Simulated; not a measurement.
```xyz
6
Lattice="3.3345 0.0000 0.0000 0.0000 3.3345 0.0000 0.0000 0.0000 31.4781" Properties=species:S:1:pos:R:3 pbc="T T T"
Si    0.0000    0.0000    7.0728
Si    0.0000    0.0000   10.9270
O     0.0000    1.6672    7.0690
O     1.6672    0.0000    7.0690
O     0.0000    1.6672   10.9308
O     1.6672    0.0000   10.9308
```

A structure generated by program, which may or may not match a known phase.

The calculation used DFT PBE+D3(BJ), scalar-relativistic, plane waves, PAW.

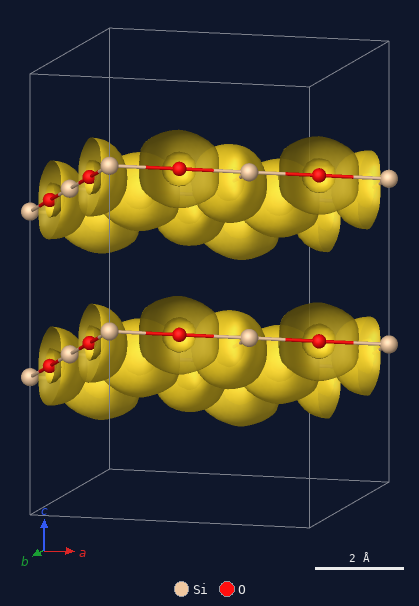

SiO₂. Isosurface of the ELF at 0.7 (yellow), seen at an oblique angle. Core shells and regions of very low density are left out. Sticks mark near contacts.

Core electrons are frozen (PAW), and the valence fields are smoothed inside the atomic spheres.

Q: What do the ELF domains correspond to?

A: The surface consists of four regions on O in which the atom's valence shell and bonds are merged, counted in one cell of 6 atoms. Counts are for one cell; the picture repeats the cell along the surface.

Values along some short contacts:
Si–O (1.67 Å): the ELF peaks at about 0.85 between the atoms.

The PBE+D3(BJ) cell relaxation behind this (6 atoms in its input) took 66 s of wall time on one thread of Arm Neoverse V1, with a peak memory of 0.57 GiB. Launch command: `dft run input.yaml --threads 1 --pin off --max-ram 2048MiB --backend cpu --events-out ev --progress --plain --runs-dir out`. The host was shared with other jobs. The program was a development build.
